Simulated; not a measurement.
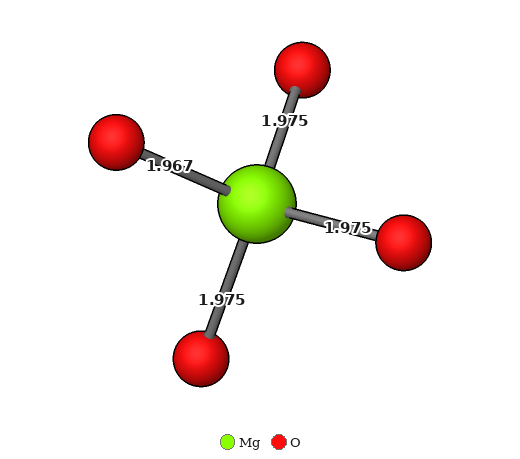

The surroundings of site Mg1 (at 0.000, 0.000, 0.000) in MgO (P6_3mc, No. 186), with bond lengths in Å.

Origin of the cell: the end point of a relaxation with DFT r2SCAN, scalar-relativistic, plane waves, PAW; the starting structure was generated, so it need not be a known form of this composition.

```yaml
crystal:
  lattice:
    - [3.23941, 0.00000, 0.00000]
    - [-1.61971, 2.80541, 0.00000]
    - [0.00000, 0.00000, 15.67787]
  atoms:
    - { symbol: Mg, position: [0.00000, 0.00000, 0.99995] }
    - { symbol: O, position: [0.00000, 0.00000, 0.12544] }
    - { symbol: Mg, position: [0.33333, 0.66667, 0.16535] }
    - { symbol: O, position: [0.33333, 0.66667, 0.29192] }
    - { symbol: Mg, position: [0.66667, 0.33333, 0.33290] }
    - { symbol: O, position: [0.66667, 0.33333, 0.45943] }
    - { symbol: Mg, position: [0.00000, 0.00000, 0.49995] }
    - { symbol: O, position: [0.00000, 0.00000, 0.62544] }
    - { symbol: Mg, position: [0.66667, 0.33333, 0.66535] }
    - { symbol: O, position: [0.66667, 0.33333, 0.79192] }
    - { symbol: Mg, position: [0.33333, 0.66667, 0.83290] }
    - { symbol: O, position: [0.33333, 0.66667, 0.95943] }
```

Bond valence s = exp((R0 − d)/b), R0 fitted to published crystal structures with b = 0.37 Å; R0 in Å: Mg2+–O 1.677.

Q: Calculate the bond-valence sum of Mg1 from the bonds drawn.

A: 1 × 0.457 + 3 × 0.447 = 1.80 v.u., against a formal valence of 2: underbonded (bonds long for this ion) by 0.20.

Q: And over the whole structure?

A:
```
site              x, y, z  formal valence  bond-valence sum  difference
 Mg1  0.000, 0.000, 0.000              +2              1.84       -0.16
  O1  0.000, 0.000, 0.125              −2              1.85       -0.15
 Mg2  0.333, 0.667, 0.165              +2              1.83       -0.17
  O2  0.333, 0.667, 0.292              −2              1.81       -0.19
 Mg3  0.667, 0.333, 0.333              +2              1.81       -0.19
  O3  0.667, 0.333, 0.459              −2              1.82       -0.18
```

These sums include all anions within 5 Å. The global instability index (root mean square of the differences over all atoms) is 0.17 v.u.: moderate strain, common in real structures.

Timing: a run of the r2SCAN cell relaxation behind this (12 atoms in its input) took 4 min of wall time on one thread of Arm Neoverse V1, with a peak memory of 0.68 GiB. The command was `dft run input.yaml --threads 1 --pin off --max-ram 2560MiB --backend cpu --events-out ev --progress --plain --runs-dir out`. The host was shared, and the program was a development build.
